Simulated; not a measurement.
# Geometry relaxation of GaN

System: GaN (Fm-3m, 2 atoms in the cell).
Method: DFT, r2SCAN+rVV10, plane waves, PAW, no spin polarisation.

The structure was built on a prototype by a generator. The geometry comes from this level: PBEsol. Figures and captions count atoms from 1; the log counts them from 0 in places.

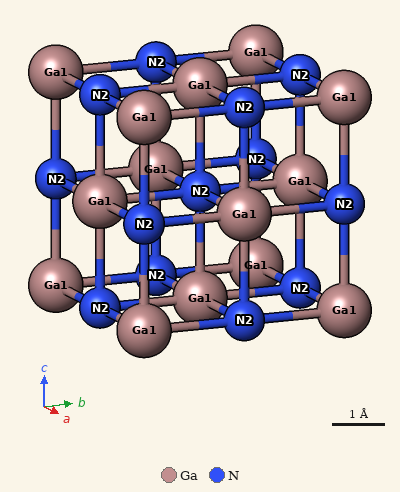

**Figure 1.** The structure as given in the input (ball-and-stick view of the cell 4 times as large as that of the calculation, set on its symmetry axes, seen slightly off an axis; atoms are numbered from 1 in the order of the input). An atom can appear more than once, as a periodic image.

The input:
```yaml
crystal:
  lattice:
    - [0.0, 2.1096493393, 2.1096493393]
    - [2.1096493393, 0.0, 2.1096493393]
    - [2.1096493393, 2.1096493393, 0.0]
  atoms:
    - { symbol: Ga, position: [0.0, 0.0, 0.0] }
    - { symbol: "N", position: [0.5, 0.5, 0.5] }
kpoints:
  mp_grid: { grid: [10, 10, 10] }
hamiltonian:
  xc: r2scan
  dispersion: rvv10
scf:
  occupations: { method: fermi_dirac, width: 0.03 }
relax:
  f_tol: 0.01
  cell: {}
  max_steps: 120
```

Run on 2 threads of Arm Neoverse V2, 24 GiB of memory available, shared host.

Launched with:
```bash
dft run input.yaml --threads 2 --pin off --max-ram 2211MiB --backend cpu --events-out ev --progress --plain --runs-dir out
```

Output:
```
Engine: dft, aarch64-unknown-linux-gnu
Pseudopotentials: kind: paw
Pseudopotential: Ga, paw, valence charge 13, recommended cutoff 500 eV (meta_gga), Ga.paw
Pseudopotential: N, paw, valence charge 5, recommended cutoff 500 eV (meta_gga), N.paw
Functional definition: r2SCAN+rVV10
  parameter k0 = 0.174
  parameter k1 = 0.065
  parameter a1 = 4.9479
  exchange = r2scan_x(k0 = k0, k1 = k1, a1 = a1)
  correlation = r2scan_c + rvv10(11.95, 0.0093)
Crystal: 2 atoms, lattice volume = 18.778 Å³
Basis set: ecut = 500 eV, 531 PW (Γ), exchange–correlation on 100×100×100 points (64 copies of the dense FFT grid, shifted against one another)
Bands: 13, of which v1, the nominal top of the filled ones, is band 9 counted from 1 (8 counted from 0)
Symmetry: 48 space group operations
Space group: Fm-3m (ITA 225), of the structure as read, at distance tolerance 2.7e-5 Å
k-points: 47 of 1000
Non-local potential: Ga, projectors of the file, l = 0: 2, l = 1: 2, l = 2: 3, l = 3: 1
Non-local potential: N, projectors of the file, l = 0: 2, l = 1: 2, l = 2: 1
PAW form: soft (Blöchl's): semilocal exchange-correlation on the pseudo side does not see the compensation charge
rVV10 density: all electrons in the spheres
PAW frozen core: Ga, regenerated for the run's functional (the file was generated under x = pbe(κ = 0.804, μ = 0.2195149727645171), c = pbe(β = 0.06672455060314922))
PAW frozen core: N, regenerated for the run's functional (the file was generated under x = pbe(κ = 0.804, μ = 0.2195149727645171), c = pbe(β = 0.06672455060314922))
PAW one-centre angular grid: Ga, 590 points (default); XC on 160 Gauss nodes
PAW one-centre angular grid: N, 302 points (default); XC on 160 Gauss nodes
Initial density: superposition of atomic densities (neutral atoms: chi_scale 0, normalization atom), corrected by the library's trained network
Initial wavefunctions: pseudopotential atomic-orbital guess
Functional: x = r2scan, c = r2scan + rvv10(b = 11.95, C = 0.0093); τ floored in thin density (d = 2e-4 eV/Å³)
SCF iter   1: F=—  HF=-4174.087825 eV  |F-HF|=—  |Δ(HF+E_count)|=         —  Δρ=1.57e-2  dr2=1.49e-2  dr2_τ=8.87e-2  ethr=1.77e-3  ⟨swp⟩=4.5  Hψ=3149  notcnv=0
preconditioner: auto → none  [insulator: Δε(μ)=1.104 eV  Ē_g=20.594 eV  σ=0.030 eV  W_gap=1.00  n_scr=8 (ndim 8)  ℏωp=36.4 eV  f_vac=0.000  D(μ)=0.00/eV (n_scr^D=0)  ε∞_Penn≈4.1]
SCF iter   2: F=—  HF=-4174.143510 eV  |F-HF|=—  |Δ(HF+E_count)|=   5.57e-2  Δρ=6.83e-3  dr2=5.16e-3  dr2_τ=1.41e-4  ethr=8.25e-5  ⟨swp⟩=2.5  Hψ=1641  notcnv=0
SCF iter   3: F=—  HF=-4174.143618 eV  |F-HF|=—  |Δ(HF+E_count)|=   1.08e-4  Δρ=4.19e-3  dr2=1.23e-3  dr2_τ=1.52e-4  ethr=2.87e-5  ⟨swp⟩=2.4  Hψ=1153  notcnv=0
SCF iter   4: F=—  HF=-4174.143527 eV  |F-HF|=—  |Δ(HF+E_count)|=   9.06e-5  Δρ=7.96e-4  dr2=6.12e-5  dr2_τ=2.42e-5  ethr=6.83e-6  ⟨swp⟩=2.4  Hψ=1045  notcnv=0
SCF iter   5: F=—  HF=-4174.143522 eV  |F-HF|=—  |Δ(HF+E_count)|=   5.93e-6  Δρ=1.74e-4  dr2=5.59e-6  dr2_τ=3.52e-7  ethr=3.40e-7  ⟨swp⟩=2.0  Hψ=1034  notcnv=0
SCF iter   6: F=—  HF=-4174.143521 eV  |F-HF|=—  |Δ(HF+E_count)|=   9.02e-7  Δρ=1.14e-4  dr2=2.44e-6  dr2_τ=1.76e-7  ethr=3.11e-8  ⟨swp⟩=2.0  Hψ=974  notcnv=0
SCF iter   7: F=—  HF=-4174.143520 eV  |F-HF|=—  |Δ(HF+E_count)|=   3.97e-7  Δρ=6.10e-5  dr2=7.07e-7  dr2_τ=8.03e-9  ethr=1.36e-8  ⟨swp⟩=1.0  Hψ=611  notcnv=0
SCF iter   8: F=-4174.143520 eV  HF=-4174.143520 eV  |F-HF|=3.59e-8  |Δ(HF+E_count)|=   1.46e-7  Δρ=1.66e-5  dr2=5.41e-8  dr2_τ=6.67e-10  ethr=5.56e-10  ⟨swp⟩=3.0  Hψ=2268  notcnv=0
SCF 1 converged in 8 iterations: F = -4174.143520 eV  dr2 = 5.41e-8
  greatest PAW one-centre occupation: 0.996 electrons in one spin orbital (limit 2), on the Ga atom at site 0 (counted from 0), in its partial waves of l = 2
relax step   1: F+E_penalty+E_count = -4174.14352004 eV  Δ(F+E_penalty+E_count) = +0.000e0 eV  max|allowed force component| = 2.380e-29 eV/Å  Δτ_max = 0.0000 Å  P = -1.926 GPa  Ω = 18.778 Å³  (8 SCF iters, dr2 threshold 1.00e-7 eV, accepted)
Crystal: 2 atoms, lattice volume = 18.682 Å³
Basis set: ecut = 500 eV, 459 PW (Γ), exchange–correlation on 100×100×100 points (64 copies of the dense FFT grid, shifted against one another)
rVV10 density: all electrons in the spheres
Initial density: handed on by an earlier stage of this run
Initial wavefunctions: those handed on with the density
iter 1 solved again at ethr=6.73e-7 eV; its pass at ethr=3.10e-3 eV (dr2=1.21e-4 eV) is discarded
SCF iter   1: F=—  HF=-4174.144136 eV  |F-HF|=—  |Δ(HF+E_count)|=         —  Δρ=8.18e-4  dr2=1.16e-4  dr2_τ=1.60e-4  ethr=6.73e-7  ⟨swp⟩=2.3  Hψ=3551  notcnv=0
automatic band count: iteration 1 solves 12 bands in place of 13: the levels show a gap, and the empty bands left out lie too high to hold charge; the band table lists the bands solved (type scf.n_extra_bands for more)
preconditioner: auto → none  [insulator: Δε(μ)=1.214 eV  Ē_g=19.588 eV  σ=0.030 eV  W_gap=1.00  n_scr=8 (ndim 8)  ℏωp=36.4 eV  f_vac=0.000  D(μ)=0.00/eV (n_scr^D=0)  ε∞_Penn≈4.5]
SCF iter   2: F=—  HF=-4174.144367 eV  |F-HF|=—  |Δ(HF+E_count)|=   2.31e-4  Δρ=2.22e-4  dr2=5.19e-6  dr2_τ=2.01e-6  ethr=6.46e-7  ⟨swp⟩=2.0  Hψ=987  notcnv=0
SCF iter   3: F=—  HF=-4174.144369 eV  |F-HF|=—  |Δ(HF+E_count)|=   2.35e-6  Δρ=9.42e-5  dr2=6.58e-7  dr2_τ=4.32e-8  ethr=2.88e-8  ⟨swp⟩=2.0  Hψ=711  notcnv=0
SCF iter   4: F=-4174.144369 eV  HF=-4174.144370 eV  |F-HF|=5.80e-8  |Δ(HF+E_count)|=   2.54e-7  Δρ=1.70e-5  dr2=6.60e-8  dr2_τ=4.12e-9  ethr=1.11e-9  ⟨swp⟩=4.2  Hψ=2000  notcnv=0
SCF 2 converged in 4 iterations: F = -4174.144369 eV  dr2 = 6.60e-8
relax step   2: F+E_penalty+E_count = -4174.14436948 eV  Δ(F+E_penalty+E_count) = -8.494e-4 eV  max|allowed force component| = 1.643e-30 eV/Å  Δτ_max = 0.0000 Å  P = -0.669 GPa  Ω = 18.682 Å³  energy of the carried Pulay correction = +6.456e-5 eV  (4 SCF iters, dr2 threshold 2.00e-7 eV, accepted)
Crystal: 2 atoms, lattice volume = 18.631 Å³
rVV10 density: all electrons in the spheres
iter 1 solved again at ethr=1.98e-7 eV; its pass at ethr=3.10e-3 eV (dr2=3.56e-5 eV) is discarded
SCF iter   1: F=—  HF=-4174.144443 eV  |F-HF|=—  |Δ(HF+E_count)|=         —  Δρ=4.41e-4  dr2=3.42e-5  dr2_τ=4.56e-5  ethr=1.98e-7  ⟨swp⟩=2.3  Hψ=3514  notcnv=0
automatic band count: iteration 1 solves 12 bands in place of 13: the levels show a gap, and the empty bands left out lie too high to hold charge; the band table lists the bands solved (type scf.n_extra_bands for more)
preconditioner: auto → none  [insulator: Δε(μ)=1.232 eV  Ē_g=19.611 eV  σ=0.030 eV  W_gap=1.00  n_scr=8 (ndim 8)  ℏωp=36.5 eV  f_vac=0.000  D(μ)=0.00/eV (n_scr^D=0)  ε∞_Penn≈4.5]
SCF iter   2: F=—  HF=-4174.144508 eV  |F-HF|=—  |Δ(HF+E_count)|=   6.50e-5  Δρ=1.21e-4  dr2=1.48e-6  dr2_τ=6.19e-7  ethr=1.90e-7  ⟨swp⟩=2.0  Hψ=987  notcnv=0
SCF iter   3: F=-4174.144509 eV  HF=-4174.144509 eV  |F-HF|=7.11e-8  |Δ(HF+E_count)|=   6.99e-7  Δρ=5.06e-5  dr2=1.92e-7  dr2_τ=1.30e-8  ethr=1.11e-9  ⟨swp⟩=4.1  Hψ=2043  notcnv=0
SCF 3 converged in 3 iterations: F = -4174.144509 eV  dr2 = 1.92e-7
relax step   3: F+E_penalty+E_count = -4174.14450892 eV  Δ(F+E_penalty+E_count) = -1.394e-4 eV  max|allowed force component| = 6.311e-30 eV/Å  Δτ_max = 0.0000 Å  P = +0.013 GPa  Ω = 18.631 Å³  energy of the carried Pulay correction = +9.878e-5 eV  (3 SCF iters, dr2 threshold 2.00e-7 eV, accepted)
rVV10 density: all electrons in the spheres
Initial wavefunctions: pseudopotential atomic-orbital guess (no wavefunctions were taken with the density)
iter 1 solved again at ethr=3.84e-9 eV; its pass at ethr=3.10e-3 eV (dr2=6.91e-7 eV) is discarded
SCF iter   1: F=—  HF=-4174.144411 eV  |F-HF|=—  |Δ(HF+E_count)|=         —  Δρ=4.91e-5  dr2=1.62e-7  dr2_τ=3.66e-8  ethr=3.84e-9  ⟨swp⟩=3.1  Hψ=5066  notcnv=0
preconditioner: auto → none  [insulator: Δε(μ)=1.230 eV  Ē_g=20.614 eV  σ=0.030 eV  W_gap=1.00  n_scr=8 (ndim 8)  ℏωp=36.5 eV  f_vac=0.000  D(μ)=0.00/eV (n_scr^D=0)  ε∞_Penn≈4.1]
SCF iter   2: F=—  HF=-4174.144411 eV  |F-HF|=—  |Δ(HF+E_count)|=   1.33e-7  Δρ=2.46e-5  dr2=4.28e-8  dr2_τ=4.82e-9  ethr=9.01e-10  ⟨swp⟩=1.0  Hψ=611  notcnv=0
SCF iter   3: F=—  HF=-4174.144411 eV  |F-HF|=—  |Δ(HF+E_count)|=   4.42e-8  Δρ=6.88e-6  dr2=8.10e-9  dr2_τ=8.31e-10  ethr=2.38e-10  ⟨swp⟩=2.4  Hψ=1027  notcnv=0
SCF iter   4: F=—  HF=-4174.144411 eV  |F-HF|=—  |Δ(HF+E_count)|=   4.37e-9  Δρ=6.86e-7  dr2=2.38e-11  dr2_τ=5.27e-12  ethr=4.50e-11  ⟨swp⟩=2.0  Hψ=989  notcnv=0
SCF iter   5: F=-4174.144411 eV  HF=-4174.144411 eV  |F-HF|=3.64e-12  |Δ(HF+E_count)|=  2.18e-11  Δρ=3.26e-7  dr2=6.44e-12  dr2_τ=4.28e-13  ethr=1.00e-12  ⟨swp⟩=5.0  Hψ=2334  notcnv=0
SCF 4 converged in 5 iterations: F = -4174.144411 eV  dr2 = 6.44e-12
relax step   4: F+E_penalty+E_count = -4174.14441113 eV  Δ(F+E_penalty+E_count) = +9.779e-5 eV  max|allowed force component| = 2.408e-30 eV/Å  Δτ_max = 0.0000 Å  P = +0.007 GPa  Ω = 18.631 Å³  stress off target by 6.96e-3 GPa  SCF on the basis re-selected at this cell (its energy is not comparable with the rows above)  (5 SCF iters)
```

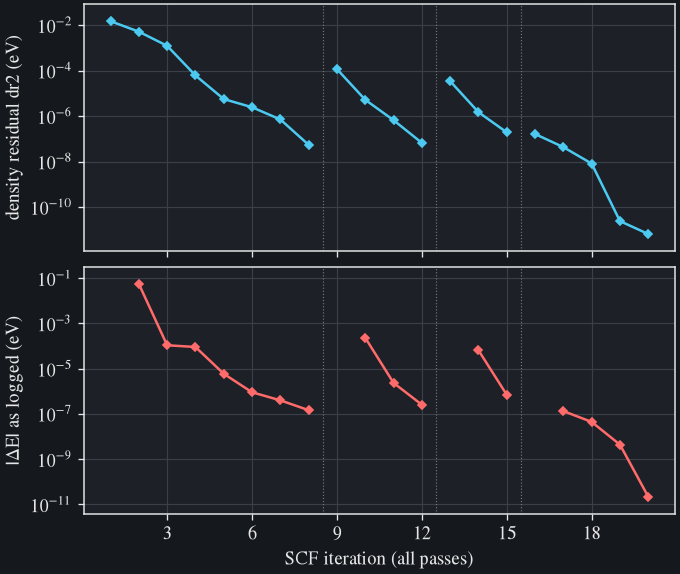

**Figure 2.** Convergence of the self-consistent field: density residual dr2 and size of the energy change against the SCF iteration. The dotted lines part the SCF passes of the relaxation: geometry steps, rejected trials and re-solves on a re-selected basis. The passes take 8, 4, 3 and 5 iterations.

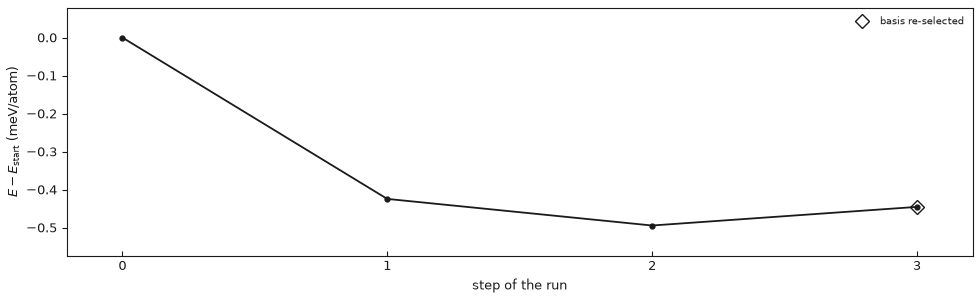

**Figure 3.** Progress of the relaxation, step by step (the first geometry is step 0 here and step 1 in the log). The atoms keep their places relative to the cell (all moves are under 0.005 Å). After 2 geometry steps the energy has fallen by 0.5 meV per atom. All forces vanish by symmetry, so only the cell relaxes. Pressure: −1.93 GPa at the start and 0.01 GPa at the end. A last SCF at the same geometry on a re-selected plane-wave basis shifts the energy by +0.0 meV per atom.

```
basis re-selected at this cell: Δ(F+E_penalty+E_count) = +9.779e-5 eV, ΔP = -0.006 GPa vs the last step (what re-selecting the basis moved, of the pressure what is left beyond the Pulay correction that the steps carried, after the strain that the cell walked since its last selection, with what the two solves' SCF thresholds leave and, on support functions, any second-order correction that the steps lacked; it is no measure of the basis error at this ecutwfc). This SCF's stress stands 6.96e-3 GPa from its target on what of the cell is left free (relax.cell.stress_tol is 5.00e-2 GPa) and its largest allowed force component is 2.41e-30 eV/Å (relax.f_tol is 1.00e-2 eV/Å): within both
SCF converged after 5 iterations
Free energy (F): -4174.144411 eV
Harris-Foulkes:  -4174.144411 eV  (|F-HF|=3.64e-12)
Internal energy: -4174.144411 eV  (E = F + TS)
E sigma→0 (E₀):  -4174.144411 eV
Fermi energy:    13.780152 eV
--- Per-component energies (eV) ---
  E_band       = 40.618149
  E_kinetic    = 248.710997
  E_local      = -1658.857532  (includes V_loc(G=0)·N_el)
  E_nonlocal   = 479.514561
  E_hartree    = 783.051484
  E_xc         = -120.397039
  E_vxc        = -142.928173  (∫ρ·V_xc dr)
  E_paw        = -2141.321361  (= ΣΔE_a)
  E_vpaw       = -459.490734  (= ΣTr[D̂ρ^β])
  E_aug_tail   = 0.000001  (compensation charges beyond the density's cutoff)
  E_vtau       = 7.565996  (kinetic-family band-sum trace: ∫τ·v_τ [+ j·A + Jᵃ·Aᵃ] dr)
  E_ewald      = -1764.162888
  E_core_change = -0.682634  (= ΣΔE_core)
  E_smearing   = -0.000000  (= −TS)
  E_closure    = 0.000000  (closes the sum)
  Σ components = -4174.144411   (vs F -4174.144411, Δ=0.00e0)
--- Forces (eV/Å), atoms counted from 1 ---
  atom   1  Ga    -0.00000000     0.00000000     0.00000000
  atom   2  N      0.00000000    -0.00000000     0.00000000
  max |Σ_I F_I| component: 5.18e-30 eV/Å
--- Stress (GPa, compression-positive) ---
        0.006959      -0.000000       0.000000
       -0.000000       0.006959      -0.000000
        0.000000      -0.000000       0.006959
  P = ⅓ Tr σ = 0.0070 GPa (0.070 kbar)
--- Relaxed structure (3 steps of the walk, 3 accepted, 1 SCFs on fresh bases) ---
  F+E_penalty+E_count = -4174.14441113 eV   max|allowed force component| = 2.408e-30 eV/Å   (the final SCF, on the basis selected at the relaxed cell)
  cell:  # Å, volume = 18.6306 Å³
    - [-3.582683460629733e-35, 2.1040978126840044, 2.1040978126840044]
    - [2.1040978126840044, -8.853208907156089e-34, 2.1040978126840044]
    - [2.1040978126840044, 2.1040978126840044, 3.423453084601707e-35]
  atoms:
    - { symbol: Ga, position: [3.9940019176306745e-35, -2.0920962425680665e-35, -3.613620782618186e-35] }
    - { symbol: N, position: [0.5, 0.5, 0.5] }
```

Trajectory as extended XYZ (Å, eV, eV/Å), 4 frames, from step=1 to step=4:
```
2
Lattice="0.0000 2.1096 2.1096 2.1096 0.0000 2.1096 2.1096 2.1096 0.0000" Properties=species:S:1:pos:R:3:forces:R:3 step=1 energy=-4174.14352 pressure_GPa=-1.93
Ga    0.0000    0.0000    0.0000    0.0000   0.0000   0.0000
N     2.1096    2.1096    2.1096    0.0000   0.0000   0.0000
2
Lattice="0.0000 2.1060 2.1060 2.1060 0.0000 2.1060 2.1060 2.1060 0.0000" Properties=species:S:1:pos:R:3:forces:R:3 step=2 energy=-4174.14437 pressure_GPa=-0.67
Ga    0.0000    0.0000    0.0000    0.0000   0.0000   0.0000
N     2.1060    2.1060    2.1060    0.0000   0.0000   0.0000
2
Lattice="0.0000 2.1041 2.1041 2.1041 0.0000 2.1041 2.1041 2.1041 0.0000" Properties=species:S:1:pos:R:3:forces:R:3 step=3 energy=-4174.14451 pressure_GPa=0.01
Ga    0.0000    0.0000    0.0000    0.0000   0.0000   0.0000
N     2.1041    2.1041    2.1041    0.0000   0.0000   0.0000
2
Lattice="0.0000 2.1041 2.1041 2.1041 0.0000 2.1041 2.1041 2.1041 0.0000" Properties=species:S:1:pos:R:3:forces:R:3 step=4 energy=-4174.14441 pressure_GPa=0.01
Ga    0.0000    0.0000    0.0000    0.0000   0.0000   0.0000
N     2.1041    2.1041    2.1041    0.0000   0.0000   0.0000
```

Summary:

| quantity | value |
| --- | --- |
| outcome | converged |
| space group (tolerance 0.01 Å) | Fm-3m (225) |
| electrons treated | 18 |
| free energy | −4174.1444 eV |
| Fermi energy | 13.780 eV |
| pressure | 0.01 GPa |
| final volume | 18.63 Å³ |
| largest force (length of the vector) at the end | under 0.001 eV/Å |
| final cell | a = 2.976 Å, b = 2.976 Å, c = 2.976 Å, α = 60.00°, β = 60.00°, γ = 60.00° |
| wall time | 4.5 s (CPU time 8.5 s) |
| peak memory | 0.37 GiB |
